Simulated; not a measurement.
# Single-point calculation of ZrGeTe (part 1 of 2)

- system: ZrGeTe (P4/nmm, 6 atoms in the cell)
- method: DFT PBE, spin-orbit coupling, plane waves, PAW

It belongs to a series of runs on one base structure; here: volume × 0.96, atoms carried along. Figures and captions count atoms from 1; the log counts them from 0 in places.

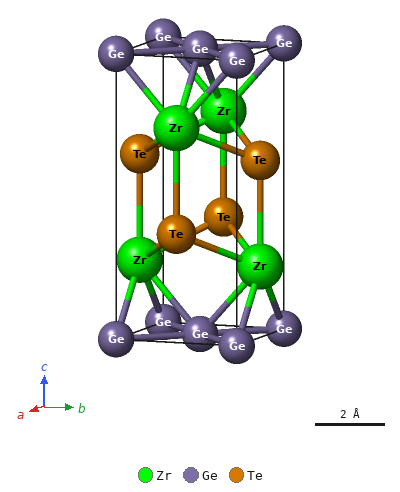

**Figure 1.** The structure as given in the input (ball-and-stick view of the cell of the calculation, seen slightly off an axis).

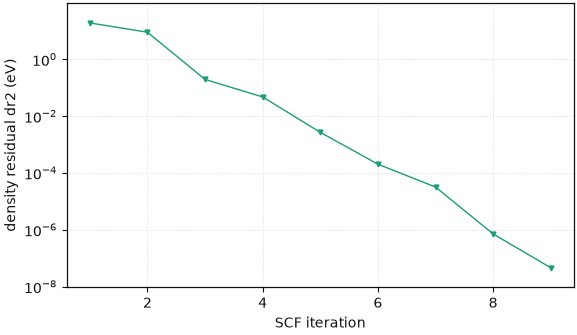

**Figure 2.** Convergence of the self-consistent field: density residual dr2 against the SCF iteration. The residual falls at every step.

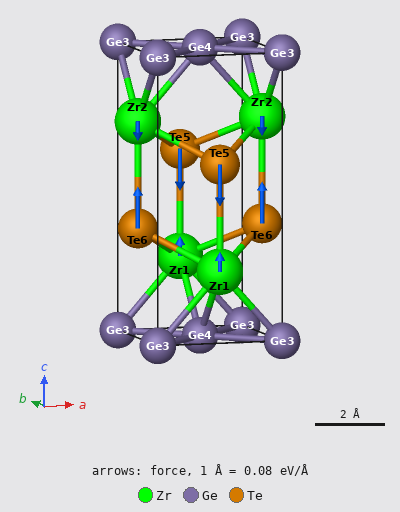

**Figure 3.** Forces on the atoms as blue arrows (ball-and-stick view of the cell of the calculation, seen slightly off an axis; atoms are numbered from 1 in the order of the input). The largest act on Te5, Te6 (0.10 eV/Å); Zr1, Zr2 (0.05 eV/Å). The geometry is not a stationary point of this energy.

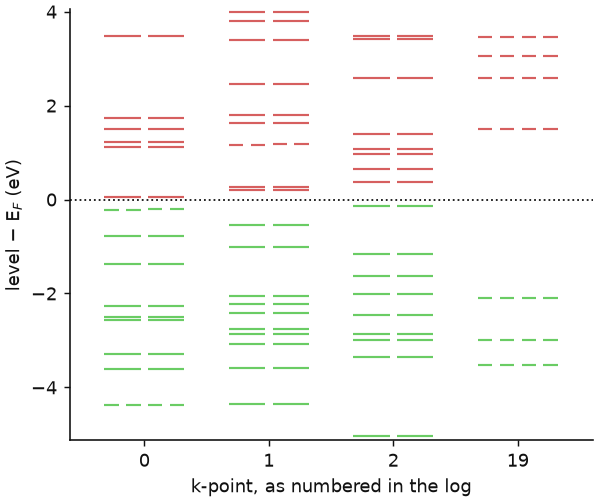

**Figure 4.** Kohn–Sham levels near the Fermi level (dotted) at the few k-points that the log prints; levels within 0.02 eV of each other stand side by side. The system is metallic on the full mesh.

These pictures come from the run below.

### Input
```yaml
crystal:
  lattice:
    - [3.7889087213, 0.0, 0.0]
    - [0.0, 3.7889087213, 0.0]
    - [0.0, 0.0, 8.436036782]
  atoms:
    - { symbol: Zr, position: [0.5, 0.0, 0.2484245719] }
    - { symbol: Zr, position: [0.0, 0.5, 0.7515754281] }
    - { symbol: Ge, position: [0.0, 0.0, 0.0] }
    - { symbol: Ge, position: [0.5, 0.5, 0.0] }
    - { symbol: Te, position: [0.5, 0.0, 0.6199772235] }
    - { symbol: Te, position: [0.0, 0.5, 0.3800227765] }
basis:
  ecutwfc: 420
  ecutrho_ratio: 4
kpoints:
  mp_grid: { grid: [6, 6, 2] }
hamiltonian:
  xc: pbe
scf:
  occupations: { method: gaussian, width: 0.05 }
output:
  forces: true
  stress: true
  eigenvalues: true
  populations: true
  topological_invariants: true
magnetization:
  noncollinear: true
  spin_orbit: true
```

Launch command:
```bash
dft run input.yaml --threads 8 --pin off --max-ram 15360MiB --backend cpu --events-out ev --progress --plain --runs-dir out
```

### What the program printed
```
band count auto-derived: 126 (N_el = 84.0; filled up to band 84; 102 without output.topological_invariants, output.pair_interaction, output.eigenstates.de_dk, output.active_space.bands or, under a hybrid functional, output.transmission)
Engine: dft, x86_64-unknown-linux-gnu
Pseudopotentials: kind: paw_fr
Pseudopotential: Zr, paw_fr, valence charge 12, recommended cutoff 420 eV (normal), Zr.paw#standard-fr
Pseudopotential: Ge, paw_fr, valence charge 14, recommended cutoff 420 eV (normal), Ge.paw#standard-fr
Pseudopotential: Te, paw_fr, valence charge 16, recommended cutoff 420 eV (normal), Te.paw#standard-fr
Functional definition: PBE
  parameter kappa = 0.804
  parameter beta = 0.06672455060314922
  exchange = pbe_x(kappa = kappa, mu = beta*pi^2/3)
  correlation = pbe_c(beta = beta)
non-collinear run that drives no moment, with spin-orbit: no starting moment large enough to seed its density (crystal.atoms[].spin), no starting occupations that ask for one, no magnetisation constraint and no magnetic field, so the semilocal B_xc is pinned to zero
Crystal: 6 atoms, lattice volume = 121.106 Å³
Basis set: ecut = 420 eV, 2341 PW (Γ), exchange–correlation on 54×54×120 points (8 copies of the dense FFT grid, shifted against one another)
Bands: 126, of which v1, the nominal top of the filled ones, is band 84 counted from 1 (83 counted from 0)
Symmetry: 16 space group operations + 16 with time reversal
Magnetic group: BNS 129.412 (UNI 1072), of the structure as read, at distance tolerance 4.9e-5 Å
k-points: 20 of 72
Projection manifold: j_resolved (fully-relativistic pseudo-atomic orbitals)
Non-local potential: Zr, projectors of the file, l = 0: 3, l = 1: 4, l = 2: 4, l = 3: 4
Non-local potential: Ge, projectors of the file, l = 0: 2, l = 1: 4, l = 2: 6, l = 3: 2
Non-local potential: Te, projectors of the file, l = 0: 2, l = 1: 4, l = 2: 4, l = 3: 4
PAW form: soft (Blöchl's): semilocal exchange-correlation on the pseudo side does not see the compensation charge
PAW one-centre angular grid: Zr, 590 points (default); XC on 64 Gauss nodes
PAW one-centre angular grid: Ge, 590 points (default); XC on 64 Gauss nodes
PAW one-centre angular grid: Te, 590 points (default); XC on 64 Gauss nodes
Initial density: superposition of atomic densities (chi_scale 0.1, normalization cell, long waves kept (reshape's long-wave potential 0.08 eV rms))
Initial wavefunctions: pseudopotential atomic-orbital guess
Functional: x = pbe(κ = 0.804, μ = 0.2195149727645171), c = pbe(β = 0.06672455060314922)
SCF iter   1: F=—  HF=-30932.670384 eV  |F-HF|=—  |Δ(HF+E_count)|=         —  Δρ=6.35e-2  dr2=1.91e1  dr2_m=0.00e0 (ungated)  ethr=3.10e-3  |M|=0.00e0 ∫|m|=0.00e0 μB  |m|>n=0.0e0 m-floor=0.0e0 τ_xc=0.0e0  β_m=0.30  ⟨swp⟩=5.4  Hψ=5804  notcnv=0  defer=360
preconditioner: auto → Kerker (q_TF=auto, 2.567 Å⁻¹)  [metal: Δε(μ)=0.046 eV  Ē_g=10.315 eV  σ=0.050 eV  W_gap=0.47  n_scr=38 (ndim 8)  ℏωp=17.9 eV  f_vac=0.000  D(μ)=3.13/eV (n_scr^D=16)]
spin=Noncollinear: Kerker preconditioning applied to the charge; magnetization (m_x, m_y, m_z) channels mix plain (no charge-response kernel on spin).
SCF iter   2: F=—  HF=-30930.838087 eV  |F-HF|=—  |Δ(HF+E_count)|=    1.83e0  Δρ=3.97e-2  dr2=8.97e0  dr2_m=0.00e0 (ungated)  ethr=3.10e-3  |M|=0.00e0 ∫|m|=0.00e0 μB  |m|>n=0.0e0 m-floor=0.0e0 τ_xc=0.0e0  β_m=0.52  ⟨swp⟩=2.0  Hψ=1526  notcnv=0  defer=704
preconditioner: auto → Resta (q_TF=auto, 2.567 Å⁻¹)  ε∞=3.9  [insulator: Δε(μ)=0.051 eV  Ē_g=10.442 eV  σ=0.050 eV  W_gap=0.53  n_scr=38 (ndim 8)  ℏωp=17.9 eV  f_vac=0.000  D(μ)=4.42/eV (n_scr^D=38)  ε∞_Penn≈3.9]
spin=Noncollinear: Resta preconditioning applied to the charge; magnetization (m_x, m_y, m_z) channels mix plain (no charge-response kernel on spin).
SCF iter   3: F=—  HF=-30929.401022 eV  |F-HF|=—  |Δ(HF+E_count)|=    1.44e0  Δρ=1.10e-2  dr2=1.96e-1  dr2_m=0.00e0 (ungated)  ethr=3.10e-3  |M|=0.00e0 ∫|m|=0.00e0 μB  |m|>n=0.0e0 m-floor=0.0e0 τ_xc=0.0e0  β_m=0.53  ⟨swp⟩=3.2  Hψ=1310  notcnv=0  defer=704
SCF iter   4: F=—  HF=-30929.361772 eV  |F-HF|=—  |Δ(HF+E_count)|=   3.93e-2  Δρ=5.68e-3  dr2=4.72e-2  dr2_m=0.00e0 (ungated)  ethr=2.33e-4  |M|=0.00e0 ∫|m|=0.00e0 μB  |m|>n=0.0e0 m-floor=0.0e0 τ_xc=0.0e0  β_m=0.67  ⟨swp⟩=3.1  Hψ=2184  notcnv=0  defer=714
SCF iter   5: F=—  HF=-30929.356117 eV  |F-HF|=—  |Δ(HF+E_count)|=   5.66e-3  Δρ=1.36e-3  dr2=2.69e-3  dr2_m=0.00e0 (ungated)  ethr=5.62e-5  |M|=0.00e0 ∫|m|=0.00e0 μB  |m|>n=0.0e0 m-floor=0.0e0 τ_xc=0.0e0  β_m=0.72  ⟨swp⟩=2.1  Hψ=1227  notcnv=0  defer=714
SCF iter   6: F=—  HF=-30929.356197 eV  |F-HF|=—  |Δ(HF+E_count)|=   8.06e-5  Δρ=4.35e-4  dr2=2.03e-4  dr2_m=0.00e0 (ungated)  ethr=3.21e-6  |M|=0.00e0 ∫|m|=0.00e0 μB  |m|>n=0.0e0 m-floor=0.0e0 τ_xc=0.0e0  β_m=0.69  ⟨swp⟩=2.0  Hψ=1373  notcnv=0  defer=714
SCF iter   7: F=—  HF=-30929.356189 eV  |F-HF|=—  |Δ(HF+E_count)|=   7.92e-6  Δρ=1.55e-4  dr2=3.19e-5  dr2_m=0.00e0 (ungated)  ethr=2.42e-7  |M|=0.00e0 ∫|m|=0.00e0 μB  |m|>n=0.0e0 m-floor=0.0e0 τ_xc=0.0e0  β_m=0.85  ⟨swp⟩=2.0  Hψ=1383  notcnv=0  defer=714
SCF iter   8: F=—  HF=-30929.356046 eV  |F-HF|=—  |Δ(HF+E_count)|=   1.43e-4  Δρ=2.81e-5  dr2=7.12e-7  dr2_m=0.00e0 (ungated)  ethr=3.80e-8  |M|=0.00e0 ∫|m|=0.00e0 μB  |m|>n=0.0e0 m-floor=0.0e0 τ_xc=0.0e0  β_m=0.86  ⟨swp⟩=2.0  Hψ=1399  notcnv=0  defer=714
SCF iter   9: F=-30929.356047 eV  HF=-30929.356047 eV  |F-HF|=2.91e-8  |Δ(HF+E_count)|=   3.00e-7  Δρ=7.62e-6  dr2=4.59e-8  dr2_m=0.00e0 (ungated)  ethr=1.19e-10  |M|=0.00e0 ∫|m|=0.00e0 μB  |m|>n=0.0e0 m-floor=0.0e0 τ_xc=0.0e0  ⟨swp⟩=12.9  Hψ=7534  notcnv=0
Converged-ψ floor refinement (derivative, response, wavefunction or occupation consumer): ⟨swp⟩=6.8  Hψ=9953  notcnv=0
SCF 1 converged in 9 iterations: F = -30929.356047 eV  dr2 = 4.59e-8
  greatest PAW one-centre occupation: 0.998 electrons in one spin orbital (limit 2), on the Ge atom at site 2 (counted from 0), in its partial waves of l = 2
NSCF: frozen V_eff on 6 k-points
SCF converged after 9 iterations
Magnetization: |M| = 0.0000 μB,  M = (+0.0000, +0.0000, +0.0000) μB
Absolute magnetization: 0.0000 μB (∫|m|)
  site 0: m = (+0.0000, +0.0000, +0.0000) μB, |m| = 0.0000 μB  (R = 1.17 Å)
  site 1: m = (+0.0000, +0.0000, +0.0000) μB, |m| = 0.0000 μB  (R = 1.17 Å)
  site 2: m = (+0.0000, +0.0000, +0.0000) μB, |m| = 0.0000 μB  (R = 1.11 Å)
  site 3: m = (+0.0000, +0.0000, +0.0000) μB, |m| = 0.0000 μB  (R = 1.11 Å)
  site 4: m = (+0.0000, +0.0000, +0.0000) μB, |m| = 0.0000 μB  (R = 1.20 Å)
  site 5: m = (+0.0000, +0.0000, +0.0000) μB, |m| = 0.0000 μB  (R = 1.20 Å)
Free energy (F): -30929.356047 eV
Harris-Foulkes:  -30929.356047 eV  (|F-HF|=2.91e-8)
Internal energy: -30929.353111 eV  (E = F + TS)
E sigma→0 (E₀):  -30929.354579 eV
Entropy (-TS):   -0.002935 eV (-0.489 meV/atom)
Fermi energy:    14.936720 eV
--- Per-component energies (eV) ---
  E_band       = -653.505231
  E_kinetic    = 1264.591815
  E_local      = -7260.202084  (includes V_loc(G=0)·N_el)
  E_nonlocal   = 378.448957
  E_hartree    = 3621.745626
  E_xc         = -731.387038
  E_vxc        = -730.826905  (∫ρ·V_xc dr)
  E_paw        = -19281.991871  (= ΣΔE_a)
  E_vpaw       = -1549.010528  (= ΣTr[D̂ρ^β])
  E_aug_tail   = 0.000362  (compensation charges beyond the density's cutoff)
  E_ewald      = -8920.558878
  E_smearing   = -0.002935  (= −TS)
  E_closure    = 0.000000  (closes the sum)
  Σ components = -30929.356047   (vs F -30929.356047, Δ=0.00e0)
--- Forces (eV/Å), atoms counted from 1 ---
  atom   1  Zr     0.00000000     0.00000000     0.04672880
  atom   2  Zr     0.00000000     0.00000000    -0.04672880
  atom   3  Ge     0.00000000     0.00000000     0.00000000
  atom   4  Ge    -0.00000000     0.00000000    -0.00000000
  atom   5  Te    -0.00000000     0.00000000    -0.09824063
  atom   6  Te     0.00000000     0.00000000     0.09824063
  max |Σ_I F_I| component: 1.39e-17 eV/Å
--- Stress (GPa, compression-positive) ---
        9.338942      -0.000000      -0.000000
       -0.000000       9.338942      -0.000000
       -0.000000      -0.000000       9.309829
  P = ⅓ Tr σ = 9.3292 GPa (93.292 kbar)
--- Band table (eV; the first three rows and the last of 20) ---
```

Run time: the PBE single point with spin-orbit coupling behind this (6 atoms in its input) took 4 min of wall time on 8 threads of Intel Xeon Platinum 8259CL (Skylake/Cascade Lake), with a peak memory of 11 GiB. The host was shared, and the program was a development build.
